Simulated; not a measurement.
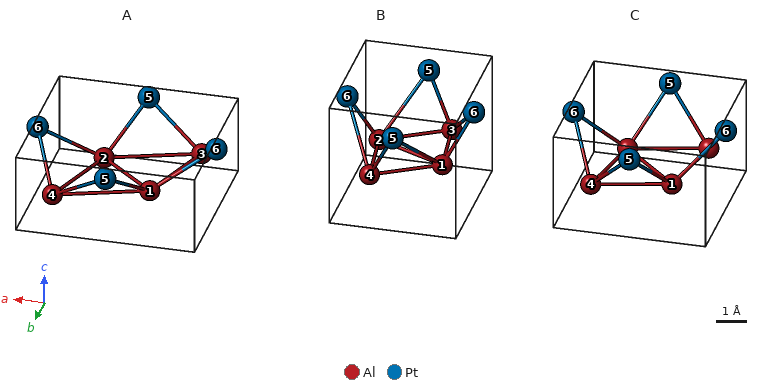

3 geometries from one relaxation of crystalline Al₂Pt (a generated structure, set up in Pba2) (coarse preliminary run), in shuffled order. The picture is a ball-and-stick view of the cell of the calculation, seen from a free direction.

Level of theory: DFT PBE, scalar-relativistic, plane waves, PAW. Settings: plane-wave cutoff 420 eV; k-point mesh 4 × 4 × 4; occupations gaussian; smearing width 0.1 eV; no spin polarisation; cell and atoms relaxed; force threshold 0.04 eV/Å; at most 70 steps.

Question: Order the frames from highest to lowest energy.

Answer: B, C, A. They are steps 0, 5, 24, at +1273 meV per atom, +155 meV per atom relative to the last. The largest moves relative to the cell, 0.77 Å, are those of Al1, Al2, Al3 and Al4. Al4 goes along [3 −1 −1]. By element the largest moves are Al 0.77 Å, Pt 0.15 Å. Cell: a 4.388 → 6.199 Å (+41.3 %), b 4.875 → 5.849 Å (+20.0 %), c 4.394 → 2.772 Å (−36.9 %). Volume +6.9 %. Some distances before and after: Al1–Al2 2.221 → 4.530 Å, Pt5–Pt5 4.394 → 2.772 Å, Al1–Al1 4.394 → 2.772 Å, Al1–Pt5 3.400 → 2.646 Å. Near contacts open: Al1–Al2 (2.22 → 4.53 Å), Al3–Al4 (2.22 → 4.53 Å). Among the angles between lasting bonds that change: Al3–Pt5–Al3 125.3° → 62.9°, Pt6–Al1–Pt6 125.3° → 62.9°, Al3–Pt5–Al4 62.4° → 117.1°. The space group (tolerance 0.01 Å) goes from Pba2 (No. 32) to Pbam (No. 55). After 18 accepted moves (24 points after the start) the energy has fallen by 1273 meV per atom. Largest force component: 6.9 eV/Å at the start, 0.0021 eV/Å at the end. Pressure: 36.54 GPa at the start and −0.06 GPa at the end. The line search rejected the trial steps at points 17, 19, 22 of the run, counted from 0. The SCF was repeated 3 times at an unchanged geometry on a basis and grid sized afresh for the cell, which shifted the energy by 59.8 meV per atom at most.

Timing: the PBE cell relaxation behind this (6 atoms in its input) took 2.2 min of wall time on one thread of Intel Xeon at 2.7 GHz, with a peak memory of 0.4 GiB. Command: `dft run input.yaml --threads 1 --pin off --max-ram 2560MiB --backend cpu --events-out ev --progress --plain --runs-dir out`. The host was shared, and the program was a development build.
